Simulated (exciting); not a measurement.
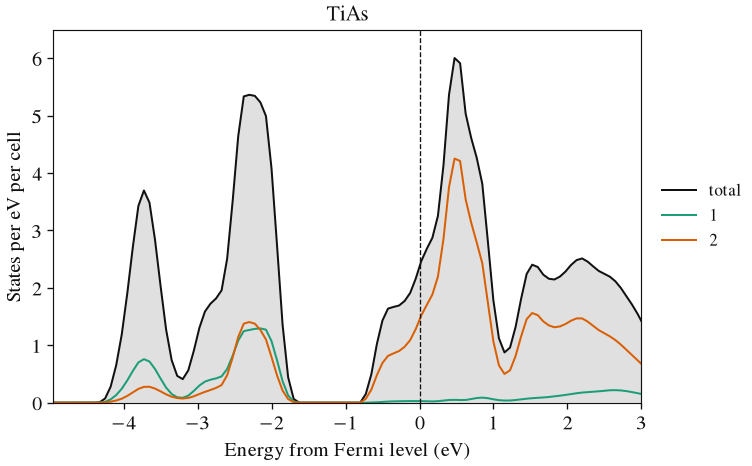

Density of states. Energies are counted from the Fermi level. The partial curves are projected inside the muffin-tin spheres; the rest of the total lies in parts that aren't drawn and between the spheres.

System: zincblende TiAs, space group F-43m, 2 atoms in the primitive cell; cubic a = 5.763 Å.

exciting sodium; AM05 with D2 dispersion, all-electron LAPW+lo, shipped species files, valence relativity iora*, no spin polarisation, no spin-orbit coupling, 8×8×8 k mesh in the self-consistent step, Gaussian smearing of 0.027 eV.

Assign each number in the legend. The candidates: As p, Ti d.

Answer. 1 is As p; 2 is Ti d.

What is the density of states at the Fermi level?

Answer. It is a metal. The density of states is about 2.4 per eV and cell at the Fermi level (mean within 0.1 eV) and changes fast nearby: within 0.3 eV it runs from 1.7 to 3.9 per eV and cell.

The density of states comes from the program's own step for it, whose mesh and broadening can differ from those of the self-consistent step. Spin-orbit coupling is left out, which matters for As. The cell was built by a generator and needn't be a form met in nature.

Run time: the exciting run behind this (2 atoms in its input) took 81 s (wall time) on one thread of Intel Xeon 6975P-C (Granite Rapids). The host was shared with other jobs.
